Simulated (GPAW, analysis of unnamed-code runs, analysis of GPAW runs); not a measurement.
**Reproducing a measured local vibrational mode: C-H pair in GaAs (GPAW)**

Subject: C-H pair in GaAs. Wanted: its local vibrational mode, in one set-up (PBE, plane waves 650 eV, 32-site cell, PBE lattice, k: the single point 1/4 1/4 1/4). The model is a cell of 32 host atoms with C put on another atom's site and H put in between. The frequencies come from force constants among the defect atom and its neighbours, with the masses of the isotopes named. This set-up takes another basis size than the usual one.

What was measured. C-H stretch, 1H: 2635.15 cm⁻¹, by infrared absorption (quoted in “Hydrogen in Compound Semiconductors”, 1993, E.E. Haller, quoting earlier work (1990)). C-D stretch, 2H: 1968.55 cm⁻¹, by infrared absorption (quoted in “Hydrogen in Compound Semiconductors”, 1993, E.E. Haller, quoting earlier work (1990)).

Program: GPAW 26.7.0. Level of theory: GPAW plane-wave PAW DFT, PBE; relaxation of all atoms of a defect supercell. Results are calculated unless marked as measured.

### 1. Set-up

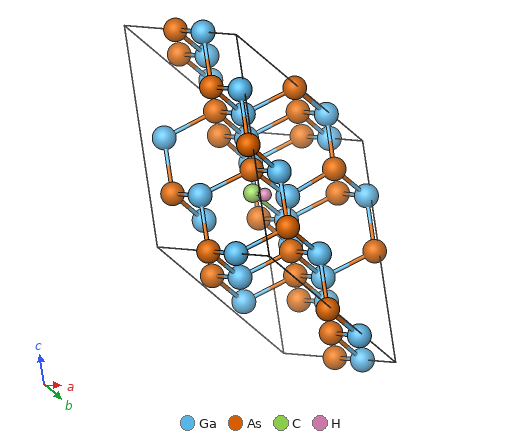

The starting structure, seen slightly off an axis (gallium blue, arsenic orange, carbon green, hydrogen pink). Some periodic images of atoms are drawn too.

The cell holds 33 atoms: 16 Ga, 15 As, 1 C and 1 H. Cell: a = 9.988 Å, b = 9.988 Å, c = 9.988 Å, α = 109.5°, β = 109.5°, γ = 109.5°. It derives from GaAs (space group F-43m). Nearest the centre at fractional (0.793, 0.500, 0.500): H33 at 0.45 Å, C31 at 0.67 Å, Ga3 at 2.51 Å, Ga16 at 2.65 Å, Ga10 at 2.67 Å, Ga15 at 2.67 Å, As19 at 3.71 Å, As18 at 3.72 Å.

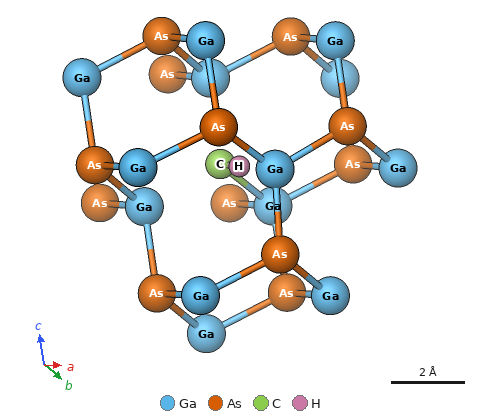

The atoms within 5 Å of the centre.

The host's primitive cell comes from a first run (GPAW plane-wave PAW DFT, PBE; relaxation of cell and atoms of a defect-free cell): vectors of 4.078, 4.078 and 4.078 Å. That is 23.97 Å³ an atom, 6.1 % over the diffraction cell's volume. The supercell is built on it.

### 2. Relaxation, charge 0

Every later number rests on the structure around the defect, so the atoms are relaxed at the host's lattice first.

The input, run.py:

```python
import numpy as np
from ase.io import read, write
from ase.parallel import parprint, world
from gpaw import GPAW, PW
from ase.optimize import BFGS

atoms = read('POSCAR')
calc = GPAW(mode=PW(650),
            xc='PBE',
            kpts=[[0.25, 0.25, 0.25]],
            occupations={'name': 'fermi-dirac', 'width': 0.01},
            nbands=72,
            convergence={'density': 1e-05, 'forces': 0.001},
            maxiter=150,
            symmetry='off',
            txt='gpaw.txt')
atoms.calc = calc
opt = BFGS(atoms, trajectory='relax.traj', logfile='-')
done = opt.run(fmax=0.01, steps=80)
parprint('Converged:', done)
energy = atoms.get_potential_energy()
forces = atoms.get_forces()
parprint(f'Energy: {energy:.6f} eV, largest force {np.linalg.norm(forces, axis=1).max():.4f} eV/A')
calc.write('gs.gpw')
write('final.xyz', atoms)
for s in range(calc.get_number_of_spins()):
    parprint('Levels (eV), spin', s, calc.get_eigenvalues(kpt=0, spin=s)[-16:].round(3))
```

The input, POSCAR:

```
Ga As C  As H 
 1.0000000000000000
    -5.7667300428772297    5.7667300428772359   -5.7667300428772164
     5.7667300428772323    5.7667300428772519    5.7667300428772483
     5.7667300428772439   -5.7667300428772519   -5.7667300428772466
 Ga  As  C   As  H  
  16  14   1   1   1
Direct
 -0.0024118620871234 -0.0015247288701211 -0.0015147035480300
 -0.0011803634520761  0.2510084722254044  0.7490433509329267
  0.0436667688631669  0.4977723161656642  0.4979984964169817
  0.0015461117980307  0.7512453683539850  0.2524196096907256
  0.2519830821550155  0.0021440320429764  0.7518306817238199
  0.2478198732282769  0.2494147698761674  0.4982944882578854
  0.2490888930782020  0.5007361690649735  0.2484606106931045
  0.2510685527147820  0.7499346763729948 -0.0013769126781325
  0.5021924262807145  0.0004427462465101  0.5015305717255001
  0.5007721957919700  0.2517698524409802  0.2494653750667007
  0.5005157060099895  0.5014892358946726  0.0022444718236510
  0.5009479148695191  0.7505618666148727  0.7486584018980852
  0.7493327343107583 -0.0000480633150568  0.2516694571915518
  0.7510570243550088  0.2494149059949878  0.0016277543506406
  0.7489488494213552  0.4975573344503865  0.7487584941075566
  0.7494204787395272  0.7476583257364987  0.4992335637480594
 -0.0008409333256836 -0.0019157862307981  0.7503262513330153
  0.0000767707185411  0.2518421291569354  0.4995844187355218
 -0.0017196200298467  0.4994982310890002  0.2506466404845398
 -0.0000042359589435  0.7478779689863665 -0.0005875285553290
  0.2524480482898432  0.0013110146875033  0.5013389325924352
  0.2484452140279816  0.2506543529487524  0.2489411088262024
  0.2496905450633824  0.5010892898496612 -0.0013431558809394
  0.2497321316445937  0.7487617792077027  0.7511943228167570
  0.5003631624051428  0.0018384749759132  0.2495168290088829
  0.5003443724628353  0.2500411279072476 -0.0018501537590092
  0.5009037837283524  0.5020418328733477  0.7520854196349219
  0.5005198858503359  0.7494440408939586  0.4981886746976904
  0.7508013215617174 -0.0009432701688407 -0.0014529680166101
  0.7509191575882700  0.2490371521083863  0.7512690570928482
  0.7274010278311643  0.5013960227792231  0.5015233014179178
  0.7513772140762003  0.7523902481493338  0.2516694266017764
  0.8374634198861983  0.4994667371814210  0.4982958862586611
```

Command:

```sh
$ OMP_NUM_THREADS=1 mpirun -n 4 gpaw python run.py > stdout
```

The program printed:

```text
__  _  _
 | _ |_)|_||  |
 |__||  | ||/\| - 26.7.0

Input parameters:
  mode=PW(ecut=650.0),
  convergence={'density': 1e-05, 'forces': 0.001},
  kpts=KPoints(kpts=array([[0.25, 0.25, 0.25]])),
  maxiter=150,
  nbands=72,
  occupations=Occupations(name='fermi-dirac', width=0.01),
  symmetry=Symmetry(point_group=False, time_reversal=False),
  xc=XC(name='PBE')

Diagonalizing LCAO Hamiltonian
Converting LCAO to pw mode

                               Ga As

                                     Ga
                           As
                        Ga
                             As As
                             Ga
                 Ga As         Ga As
                     Ga  As       Ga
                      Ga             GaAs
             As           HC  As
                            Ga
                  As            As
               Ga            Ga  Ga
                       As
                     Ga
                         As As
                          Ga

Atoms  # Å, Bohr magnetons
|    | symbol |         x |         y |         z |    initial magnetic moments |
|----|--------|-----------|-----------|-----------|-----------------------------|
|  0 |     Ga | -0.003619 | -0.013966 |  0.013851 | ( 0.0000,  0.0000,  0.0000) |
|  1 |     Ga |  5.773836 | -2.878840 | -2.865226 | ( 0.0000,  0.0000,  0.0000) |
|  2 |     Ga |  5.490527 |  0.250510 | -0.253119 | ( 0.0000,  0.0000,  0.0000) |
|  3 |     Ga |  5.778949 |  2.885509 |  2.867677 | ( 0.0000,  0.0000,  0.0000) |
|  4 |     Ga |  2.894850 | -2.870122 | -5.776359 | ( 0.0000,  0.0000,  0.0000) |
|  5 |     Ga |  2.882727 | -0.006112 | -2.864332 | ( 0.0000,  0.0000,  0.0000) |
|  6 |     Ga |  2.883987 |  2.891233 |  0.018377 | ( 0.0000,  0.0000,  0.0000) |
|  7 |     Ga |  2.868886 |  5.780456 |  2.884767 | ( 0.0000,  0.0000,  0.0000) |
|  8 |     Ga | -0.001264 |  0.006370 | -5.785646 | ( 0.0000,  0.0000,  0.0000) |
|  9 |     Ga |  0.002670 |  2.901107 | -2.874529 | ( 0.0000,  0.0000,  0.0000) |
| 10 |     Ga |  0.018557 |  5.765349 | -0.007329 | ( 0.0000,  0.0000,  0.0000) |
| 11 |     Ga |  5.756767 |  2.899808 | -2.877855 | ( 0.0000,  0.0000,  0.0000) |
| 12 |     Ga | -2.870167 |  2.869613 | -5.772787 | ( 0.0000,  0.0000,  0.0000) |
| 13 |     Ga | -2.883448 |  5.760065 | -2.902221 | ( 0.0000,  0.0000,  0.0000) |
| 14 |     Ga |  2.868181 |  2.870377 | -5.767595 | ( 0.0000,  0.0000,  0.0000) |
| 15 |     Ga |  2.868783 |  5.754304 | -2.889107 | ( 0.0000,  0.0000,  0.0000) |
| 16 |     As |  4.320731 | -4.342826 | -4.333127 | ( 0.0000,  0.0000,  0.0000) |
| 17 |     As |  4.332831 | -1.428220 | -1.429106 | ( 0.0000,  0.0000,  0.0000) |
| 18 |     As |  4.335800 |  1.425143 |  1.444977 | ( 0.0000,  0.0000,  0.0000) |
| 19 |     As |  4.309447 |  4.316174 |  4.316223 | ( 0.0000,  0.0000,  0.0000) |
| 20 |     As |  1.442847 | -1.427726 | -4.339326 | ( 0.0000,  0.0000,  0.0000) |
| 21 |     As |  1.448316 |  1.442596 | -1.422837 | ( 0.0000,  0.0000,  0.0000) |
| 22 |     As |  1.442003 |  4.337290 |  1.457494 | ( 0.0000,  0.0000,  0.0000) |
| 23 |     As |  7.209704 |  1.426110 | -1.454166 | ( 0.0000,  0.0000,  0.0000) |
| 24 |     As | -1.435961 |  1.457165 | -4.313753 | ( 0.0000,  0.0000,  0.0000) |
| 25 |     As | -1.454101 |  4.337940 | -1.432762 | ( 0.0000,  0.0000,  0.0000) |
| 26 |     As |  4.343636 |  1.446643 | -4.330511 | ( 0.0000,  0.0000,  0.0000) |
| 27 |     As |  4.308398 |  4.335285 | -1.437441 | ( 0.0000,  0.0000,  0.0000) |
| 28 |     As | -4.343487 |  4.332608 | -4.326729 | ( 0.0000,  0.0000,  0.0000) |
| 29 |     As |  1.438148 |  1.434112 | -7.226584 | ( 0.0000,  0.0000,  0.0000) |
| 30 |      C |  1.588840 |  4.193991 | -4.195459 | ( 0.0000,  0.0000,  0.0000) |
| 31 |     As |  1.457152 |  7.220511 | -1.445468 | ( 0.0000,  0.0000,  0.0000) |
| 32 |      H |  0.924402 |  4.836177 | -4.822673 | ( 0.0000,  0.0000,  0.0000) |

Unit cell  # Å
| periodic |         x |         y |         z |  lengths |     angles |
|----------|-----------|-----------|-----------|----------|------------|
|      yes | -5.766730 |  5.766730 | -5.766730 | 9.988269 | 109.471221 |
|      yes |  5.766730 |  5.766730 |  5.766730 | 9.988269 | 109.471221 |
|      yes |  5.766730 | -5.766730 | -5.766730 | 9.988269 | 109.471221 |

Number of symmetries: 1
Symmetry operations  # r_c * U_cc + t_c -> r_c
|   | kind |            matrix            |
|---|------|------------------------------|
| 0 |  E   |  1, 0, 0,  0, 1, 0,  0, 0, 1 |

BZ-sampling:
  Number of BZ points: 1
  Number of IBZ points: 1

K-points  # in reciprocal-cell coordinates
|   |                                coordinates |     weight |
|---|--------------------------------------------|------------|
| 0 | (  0.25000000,   0.25000000,   0.25000000) | 1.00000000 |

Plane wave coefficients: 28928
Cutoff: 650.0 eV

Spin-components: 1 (collinear spins)
Bands:           72
Projectors:      163
Spin-degeneracy: 2
Datatype:        complex128

Density:
  Valence electrons: 128.0
  Components: 1
  Grid points: [60 60 60]
  Charge: 0.0  # |e|

Potential:
  Grid points: [60 60 60]

species:
  Ga:
    name:    Gallium
    Z:       31.0
    valence: 3
    core:    28
    charge:  0.0  # [|e|]
    compensation charges:
      type: gauss
      rc: 0.37  # [Å]
      lmax: 2
    cutoffs:
      filter: 2.06  # [Å]
      core: 4.17  # [Å]
    projectors
    | kind |    occ | energy [eV] | rcut [Å] |
    |------|--------|-------------|----------|
    |   4s |  2.000 |      -8.945 |    1.164 |
    |   4p |  1.000 |      -2.580 |    1.164 |
    |    s |        |      18.266 |    1.164 |
    |    p |        |      24.631 |    1.164 |
    |    d |        |       0.000 |    1.164 |

    Using partial waves for Ga as LCAO basis

  As:
    name:    Arsenic
    Z:       33.0
    valence: 5
    core:    28
    charge:  0.0  # [|e|]
    compensation charges:
      type: gauss
      rc: 0.33  # [Å]
      lmax: 2
    cutoffs:
      filter: 1.87  # [Å]
      core: 2.96  # [Å]
    projectors
    | kind |    occ | energy [eV] | rcut [Å] |
    |------|--------|-------------|----------|
    |   4s |  2.000 |     -14.487 |    1.058 |
    |   4p |  3.000 |      -5.196 |    1.058 |
    |    s |        |      12.725 |    1.058 |
    |    p |        |      22.016 |    1.058 |
    |    d |        |       0.000 |    1.058 |

    Using partial waves for As as LCAO basis

  C:
    name:    Carbon
    Z:       6.0
    valence: 4
    core:    2
    charge:  0.0  # [|e|]
    compensation charges:
      type: gauss
      rc: 0.20  # [Å]
      lmax: 2
    cutoffs:
      filter: 1.14  # [Å]
[...]
| 30 |      C |  1.635327 |  4.130889 | -4.130081 | ( 0.0000,  0.0000,  0.0000) |
[...]
| 32 |      H |  0.991614 |  4.770377 | -4.770019 | ( 0.0000,  0.0000,  0.0000) |

Unit cell  # Å
| periodic |         x |         y |         z |  lengths |     angles |
|----------|-----------|-----------|-----------|----------|------------|
|      yes | -5.766730 |  5.766730 | -5.766730 | 9.988269 | 109.471221 |
|      yes |  5.766730 |  5.766730 |  5.766730 | 9.988269 | 109.471221 |
|      yes |  5.766730 | -5.766730 | -5.766730 | 9.988269 | 109.471221 |

Initialization done in: 1.609 s

convergence criteria:
- Maximum integral of absolute [dens]ity change: 1e-05 electrons / valence electron
- Maximum change in the atomic [forces] across last 2 cycles: 0.001 eV/Ang OR
Maximum error relative to the maximum force is below inf
- Maximum [total energy] change in last 3 cyles: 0.0005 eV / valence electron
- Maximum integral of absolute [eigenst]ate change: 4e-08 eV^2 / valence electron
maximum number of iterations: 150

SCF iterations
|iter     | |      energy | eigst |  dens |force |
|---------|-|-------------|-------|-------|------|
|iter:   1| | -135.572356c| -5.97 |       |      |
|iter:   2| | -135.572353c| -7.53c| -3.94 |      |
|iter:   3| | -135.572346c| -6.92 | -4.00 |      |
|iter:   4| | -135.572346c| -7.86c| -4.38 |      |
|iter:   5| | -135.572345c| -8.00c| -4.73 |      |
|iter:   6| | -135.572345c| -8.42c| -5.15c|-1.90 |
|iter:   7| | -135.572345c| -9.01c| -5.50c|-3.41c|

Converged in 7 steps
SCF loop duration: 21.735 s (3.105 s/step)
Energy contributions relative to reference atoms: (reference = -1769739.466743)

Energy contributions:
  Kinetic:         290.177238
  Coulomb:        -260.261354
  Zero:              0.324824
  External:          0.000000
  Xc:             -165.813054
  Entropy:          -0.000000
  Spinorbit:         0.000000
  ----------------------------
  Free energy:    -135.572345
  Extrapolated:   -135.572345

dipole moment: (-79.775503, 80.116976, -79.612736)  # |e|*Ang

Fermi level: 4.274
Eigenvalues  # (at kpt = [0.250, 0.250, 0.250])
| band index |      eig [eV] | occ [0-2] |
|------------|---------------|-----------|
[...]
|        ... |               |           |
[...]
Gap: 1.560 eV
Transition (v -> c):
  (s=0, k=0, n=63, [0.25, 0.25, 0.25]) -> (s=0, k=0, n=64, [0.25, 0.25, 0.25])
No difference between direct/indirect transitions

Forces  # eV/Ang
|        x |        y |        z |
|----------|----------|----------|
[...]
Ga As

                                     Ga
                           As
                        Ga
                             As As
                             Ga
                 Ga As            As
                    Ga         Ga Ga
                       GaAs         Ga As
             As           HC  As
                            Ga
                  As         Ga As
               Ga                Ga
                       As
                     Ga  As
                            As
                          Ga

Atoms  # Å, Bohr magnetons
|    | symbol |         x |         y |         z |    initial magnetic moments |
|----|--------|-----------|-----------|-----------|-----------------------------|
[...]
|  8 |     Ga | -0.024225 |  0.034059 | -5.790361 | ( 0.0000,  0.0000,  0.0000) |
|  9 |     Ga |  0.279186 |  3.023419 | -3.021067 | ( 0.0000,  0.0000,  0.0000) |
| 10 |     Ga | -0.023948 |  5.793356 | -0.032038 | ( 0.0000,  0.0000,  0.0000) |
| 11 |     Ga |  5.750487 |  2.909597 | -2.906586 | ( 0.0000,  0.0000,  0.0000) |
| 12 |     Ga | -2.900351 |  2.829924 | -5.750334 | ( 0.0000,  0.0000,  0.0000) |
| 13 |     Ga | -2.900481 |  5.752749 | -2.828195 | ( 0.0000,  0.0000,  0.0000) |
| 14 |     Ga |  2.742133 |  3.024265 | -5.487986 | ( 0.0000,  0.0000,  0.0000) |
| 15 |     Ga |  2.742725 |  5.489415 | -3.023245 | ( 0.0000,  0.0000,  0.0000) |
[...]
| 23 |     As |  7.258740 |  1.486339 | -1.483438 | ( 0.0000,  0.0000,  0.0000) |
| 24 |     As | -1.367602 |  1.504521 | -4.293364 | ( 0.0000,  0.0000,  0.0000) |
| 25 |     As | -1.367437 |  4.296423 | -1.502656 | ( 0.0000,  0.0000,  0.0000) |
| 26 |     As |  4.313083 |  1.455164 | -4.327881 | ( 0.0000,  0.0000,  0.0000) |
| 27 |     As |  4.312444 |  4.330081 | -1.452318 | ( 0.0000,  0.0000,  0.0000) |
| 28 |     As | -4.334539 |  4.346250 | -4.344399 | ( 0.0000,  0.0000,  0.0000) |
| 29 |     As |  1.471741 |  1.504397 | -7.135097 | ( 0.0000,  0.0000,  0.0000) |
| 30 |      C |  1.635669 |  4.130522 | -4.129784 | ( 0.0000,  0.0000,  0.0000) |
| 31 |     As |  1.472645 |  7.136446 | -1.502833 | ( 0.0000,  0.0000,  0.0000) |
| 32 |      H |  0.991927 |  4.770309 | -4.769813 | ( 0.0000,  0.0000,  0.0000) |

Unit cell  # Å
| periodic |         x |         y |         z |  lengths |     angles |
|----------|-----------|-----------|-----------|----------|------------|
|      yes | -5.766730 |  5.766730 | -5.766730 | 9.988269 | 109.471221 |
|      yes |  5.766730 |  5.766730 |  5.766730 | 9.988269 | 109.471221 |
|      yes |  5.766730 | -5.766730 | -5.766730 | 9.988269 | 109.471221 |

Initialization done in: 1.030 s

convergence criteria:
- Maximum integral of absolute [dens]ity change: 1e-05 electrons / valence electron
- Maximum change in the atomic [forces] across last 2 cycles: 0.001 eV/Ang OR
Maximum error relative to the maximum force is below inf
- Maximum [total energy] change in last 3 cyles: 0.0005 eV / valence electron
- Maximum integral of absolute [eigenst]ate change: 4e-08 eV^2 / valence electron
maximum number of iterations: 150

SCF iterations
|iter     | |      energy | eigst |  dens |force |
|---------|-|-------------|-------|-------|------|
|iter:   1| | -135.572370c| -6.22 |       |      |
|iter:   2| | -135.572368c| -7.80c| -4.06 |      |
|iter:   3| | -135.572363c| -6.97 | -4.13 |      |
|iter:   4| | -135.572363c| -7.43c| -4.55 |      |
|iter:   5| | -135.572363c| -7.89c| -4.86 |      |
|iter:   6| | -135.572363c| -8.41c| -5.32c|-1.93 |
|iter:   7| | -135.572363c| -9.06c| -5.61c|-3.61c|

Converged in 7 steps
SCF loop duration: 28.922 s (4.132 s/step)
Energy contributions relative to reference atoms: (reference = -1769739.466743)

Energy contributions:
  Kinetic:         290.188980
  Coulomb:        -260.272094
  Zero:              0.324851
  External:          0.000000
  Xc:             -165.814100
  Entropy:          -0.000000
  Spinorbit:         0.000000
  ----------------------------
  Free energy:    -135.572363
  Extrapolated:   -135.572363

dipole moment: (-79.773286, 80.107143, -79.616574)  # |e|*Ang

Fermi level: 4.274
Eigenvalues  # (at kpt = [0.250, 0.250, 0.250])
| band index |      eig [eV] | occ [0-2] |
|------------|---------------|-----------|
[...]
|        ... |               |           |
[...]
|         64 |         5.263 |     0.000 |
|         65 |         5.349 |     0.000 |
|         66 |         5.531 |     0.000 |
|         67 |         5.531 |     0.000 |
|         68 |         5.824 |     0.000 |
|         69 |         6.203 |     0.000 |
|         70 |         6.341 |     0.000 |
|         71 |         6.341 |     0.000 |

Gap: 1.559 eV
Transition (v -> c):
  (s=0, k=0, n=63, [0.25, 0.25, 0.25]) -> (s=0, k=0, n=64, [0.25, 0.25, 0.25])
No difference between direct/indirect transitions

Forces  # eV/Ang
|        x |        y |        z |
|----------|----------|----------|
[...]
|  0.00012 | -0.00013 |  0.00295 |  # As  25
| -0.00086 |  0.00122 | -0.00085 |  # As  26
| -0.00024 |  0.00066 | -0.00097 |  # As  27
| -0.00344 |  0.00402 | -0.00272 |  # As  28
| -0.00071 | -0.00091 |  0.00136 |  # As  29
|  0.00015 |  0.00263 |  0.00731 |  # C   30
| -0.00018 |  0.00115 |  0.00255 |  # As  31
|  0.00322 |  0.00083 |  0.00017 |  # H   32

# Writing to gs.gpw (mode='')
```

It took 9.8 min on 4 MPI ranks of Arm Neoverse V1, shared host; peak memory 1.3 GiB.

[end of part 1 of 2]

[Logs are printed without paths, hosts, clocks, repeated set-up lines and the standing remarks that a program may print on its own settings, such as how far it seeks lower states.]

[Hosts, paths, dates, database ids (printed as entryN), source tags and the programs' standing remarks are cut or masked in the printed files.]

[For some hosts the program warned that the k-mesh of the response run may be too coarse for force constants and the static dielectric constant; such warnings are not shown here.]
